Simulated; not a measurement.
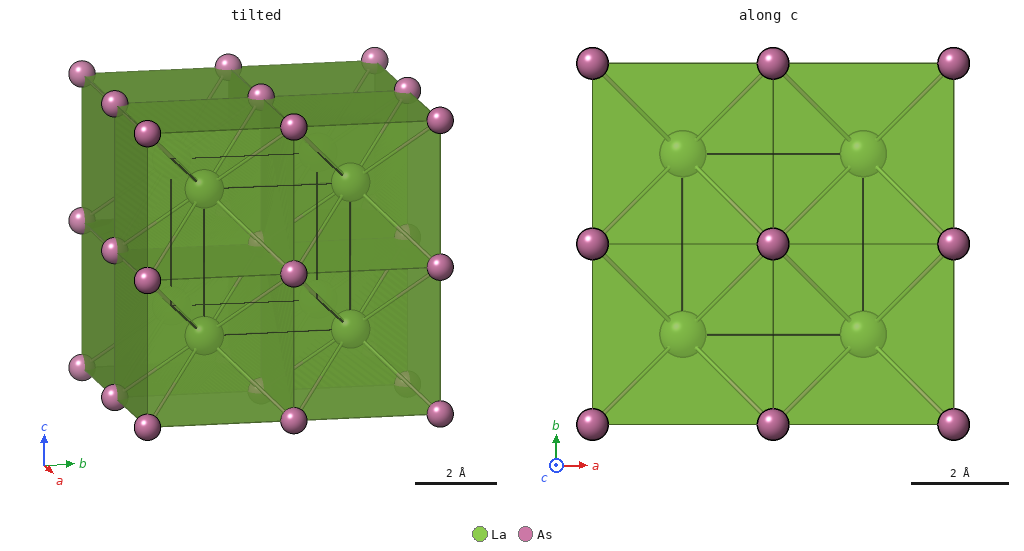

An orthographic polyhedral view of the structure, slightly off an axis and along the c axis. The wireframe shows the conventional unit cell. A few atoms beyond the faces are included.

LaAs, caesium chloride (CsCl, B2) type, space group Pm-3m (No. 221), a = 3.745 Å, b = 3.745 Å, c = 3.745 Å, α = 90.00°, β = 90.00°, γ = 90.00°. Provenance: a structure type filled with these elements by a generator (whether the compound takes this form wasn't checked). Earlier steps of the study may have refined or changed the cell and positions. An electronic-structure calculation with the program was run on it.

This one geometry was computed with an electronic-structure code (DFT, plane waves, PAW) at five levels of theory: LDA, PBE with spin-orbit coupling, r2SCAN, PBE and PBEsol.

Which level gives the highest pressure at this volume, and what does that say about its equilibrium volume?

Highest: PBE with spin-orbit coupling (0.0 GPa), r2SCAN (-0.1 GPa) and PBE (0.0 GPa), which points to the largest equilibrium volume. Lowest, with the smallest volume: LDA (-4.9 GPa). Levels within 0.5 GPa of each other can't be told apart.

How does the band gap change with the level of theory?

All levels give a metal.

Collect the results in a table.

| level | cutoff (eV) | k-mesh of the run's cell | gap (eV) | pressure (GPa) |
| --- | --- | --- | --- | --- |
| LDA | 420 | 10×10×10 | metal | -4.9 |
| PBE with spin-orbit coupling | 420 | 10×10×10 | metal | 0.0 |
| r2SCAN | 500 | 10×10×10 | metal | -0.1 |
| PBE | 420 | 10×10×10 | metal | 0.0 |
| PBEsol | 420 | 10×10×10 | metal | -3.2 |

Gaps are taken on the k-mesh or band path of each run.

Wall times with 2 atoms in the input: PBE single point, 1.5 s; LDA single point, 1.9 s; PBEsol single point, 1.9 s; r2SCAN single point, 4.7 s; PBE single point with spin-orbit coupling, 14 s. They ran on 2 threads of Arm Neoverse V2. Launch command: `dft run input.yaml --threads 2 --pin off --max-ram 2662MiB --backend cpu --events-out ev --progress --plain --runs-dir out`. This isn't a like-for-like benchmark. The hosts were shared with other jobs. The program was a development build.
